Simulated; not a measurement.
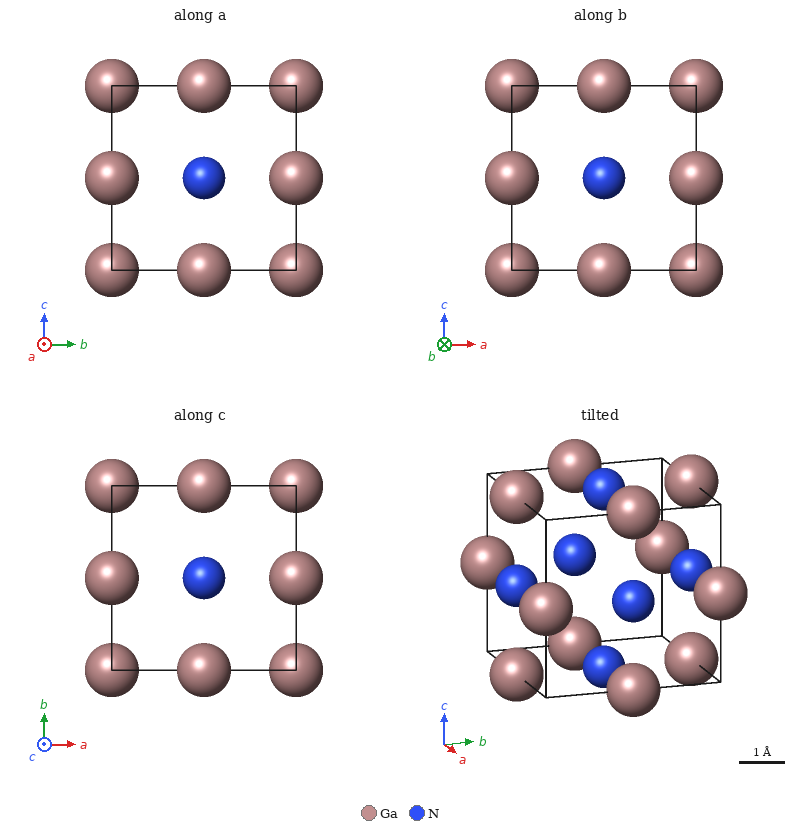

An orthographic spheres-only view of the structure, along the a axis, along the b axis, along the c axis and slightly off an axis. One conventional unit cell is framed, with atoms on its boundary repeated.

Lattice parameters: a = 4.145 Å, b = 4.145 Å, c = 4.145 Å, α = 90.00°, β = 90.00°, γ = 90.00°. Put a along x and b in the xy plane.

Q: Record the structure as a POSCAR file.

A:
```
Ga N
1.0
     4.145    0.000    0.000
     0.000    4.145    0.000
     0.000    0.000    4.145
Ga N
3 3
Direct
  0.0000 0.5000 0.0000
  0.0000 0.0000 0.5000
  0.5000 0.0000 0.0000
  0.5000 0.0000 0.5000
  0.5000 0.5000 0.0000
  0.0000 0.5000 0.5000
```

The model was built from a structure type filled with these elements by a generator (whether the compound takes this form wasn't checked). What is shown is the relaxed result from DFT PBE, scalar-relativistic, plane waves, PAW.

The PBE cell relaxation behind this (6 atoms in its input) took 2 min of wall time on one thread of Arm Neoverse V1, with a peak memory of 0.47 GiB. The host was shared, and the program was a development build.
